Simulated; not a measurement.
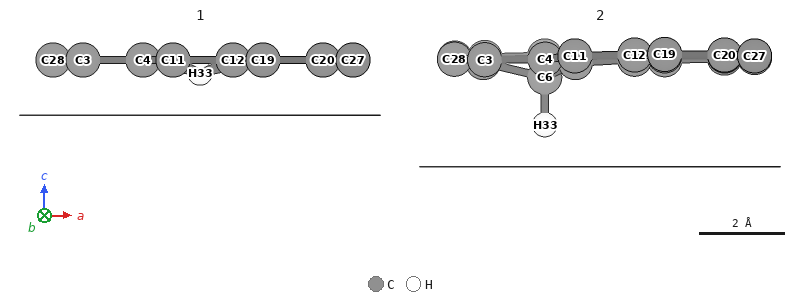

Two geometries of a slab of composition HC32, drawn at one scale. One is the start of a relaxation, the other its converged end. A ball-and-stick model of the cell of the calculation, outlined in the plane, without the vacuum (origin shifted), seen along the b axis.

Method: DFT PBE, scalar-relativistic, plane waves, PAW. (plane-wave cutoff 420 eV; k-point mesh 2 × 2 × 1; occupations fermi dirac; smearing width 0.05 eV; collinear spin; atoms relaxed in a fixed cell; force threshold 0.08 eV/Å; at most 25 steps)

Q: Which of the two is the end point?

A: Structure 2 is the relaxed one. It is H on graphene monolayer, set down by a guess. The run prepares the start of a later molecular dynamics calculation, from a guessed geometry. After 14 geometry steps the energy has fallen by 3.996 eV per cell of the calculation. The largest force component goes from 2.1 to 0.018 eV/Å. The atom that moves furthest relative to the structure's centre is the H atom (1.79 Å at 47° to the normal (−c side)). By element the largest moves are H 1.79 Å, C 0.41 Å. The cell stays as it was. Some distances before and after: C–H 1.526 → 3.239 Å, C–H 1.488 → 2.915 Å, C–H 1.419 → 2.073 Å, C–H 1.388 → 1.127 Å. Among the angles between lasting bonds that change: C–C–H 167.1° → 103.5°, C–C–H 60.6° → 103.4°, C–C–C 120.0° → 114.8°. The program noted that the starting moments weren't kept. Cost: 2.9 min on 4 threads of Intel(R) Xeon(R) Platinum 8488C (Sapphire Rapids) (shared host), peak memory 2.3 GiB.

Limits of the set-up: the program's low-accuracy preset was used.
